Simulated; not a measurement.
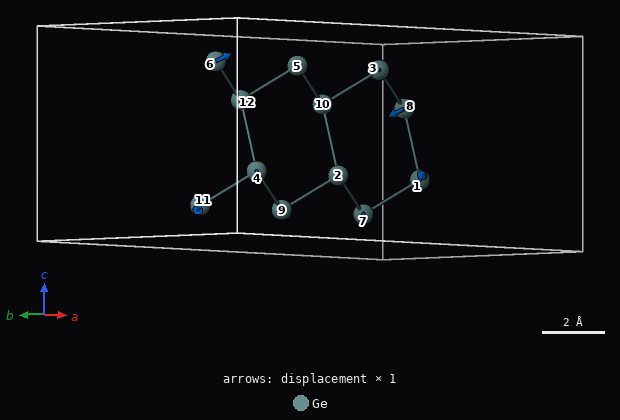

This is a relaxation of a wire of composition Ge. The starting structure is drawn; blue arrows show the displacements (the part carried along by the change of the cell is left out), at their true length.

The picture is a ball-and-stick view of the cell of the calculation, with the vacuum cut short, seen from a free direction.

Case: armchair ribbon, 6 formula units a period.

Level of theory: DFT PBE, scalar-relativistic, plane waves, PAW.

Input
```yaml
crystal:
  lattice:
    - [19.1, 0.0, 0.0]
    - [0.0, 10.0, 0.0]
    - [0.0, 0.0, 7.0041111797]
  atoms:
    - { symbol: Ge, position: [0.7646482641, 0.4661011531, 0.3333333333] }
    - { symbol: Ge, position: [0.5529296528, 0.4661011531, 0.3333333333] }
    - { symbol: Ge, position: [0.6587889584, 0.4661011531, 0.8333333333] }
    - { symbol: Ge, position: [0.3412110416, 0.4661011531, 0.3333333333] }
    - { symbol: Ge, position: [0.4470703472, 0.4661011531, 0.8333333333] }
    - { symbol: Ge, position: [0.2353517359, 0.4661011531, 0.8333333333] }
    - { symbol: Ge, position: [0.6587889584, 0.5338988469, 0.1666666667] }
    - { symbol: Ge, position: [0.7646482641, 0.5338988469, 0.6666666667] }
    - { symbol: Ge, position: [0.4470703472, 0.5338988469, 0.1666666667] }
    - { symbol: Ge, position: [0.5529296528, 0.5338988469, 0.6666666667] }
    - { symbol: Ge, position: [0.2353517359, 0.5338988469, 0.1666666667] }
    - { symbol: Ge, position: [0.3412110416, 0.5338988469, 0.6666666667] }
basis:
  ecutwfc: 420
kpoints:
  mp_grid: { grid: [1, 1, 8] }
hamiltonian:
  xc: pbe
scf:
  occupations: { method: gaussian, width: 0.05 }
output:
  forces: true
  stress: true
  eigenvalues: true
  populations: true
  write_density: true
  write_potential: true
  elf: true
  volumetric_format: npy
relax:
  adjacent_minimum: "off"
  f_tol: 0.02
  max_steps: 45
  cell: { fix: [a, b, alpha, beta, gamma], stress_tol: 0.03 }
```

Command:
```bash
dft run input.yaml --threads 4 --pin off --max-ram 11264MiB --backend cpu --events-out ev --progress --plain --runs-dir out
```

Describe the change and its energy.

Over 7 accepted moves (9 points after the start) the energy falls by 0.579 eV per cell of the calculation. The largest force component goes from 0.35 to 0.0032 eV/Å. The line search rejected the trial step at point 4 of the run, counted from 0. At 1 point the geometry stayed and the basis and grid were re-selected for the new cell (energy shift of 0.4 meV per cell of the calculation at most each time). The largest moves relative to the centre of the atoms, 0.62 Å, are those of Ge1, Ge6, Ge8 and Ge11. Along the periodic axis the drawn cell goes c 7.004 → 6.929 Å (−1.1 %). Among the contacts that change: Ge3–Ge7 2.431 → 2.495 Å, Ge1–Ge8 2.431 → 2.383 Å, Ge1–Ge7 2.431 → 2.478 Å, Ge2–Ge9 2.431 → 2.411 Å. Bond angles that change, for instance: Ge7–Ge1–Ge8 112.5° → 95.2°, Ge9–Ge4–Ge11 112.5° → 100.0°, Ge2–Ge9–Ge4 112.5° → 116.7°. Cost: 3.5 min on 4 threads of Intel(R) Xeon(R) Platinum 8259CL CPU @ 2.50GHz (Skylake/Cascade Lake), with other jobs on the host, peak memory 3.2 GiB.
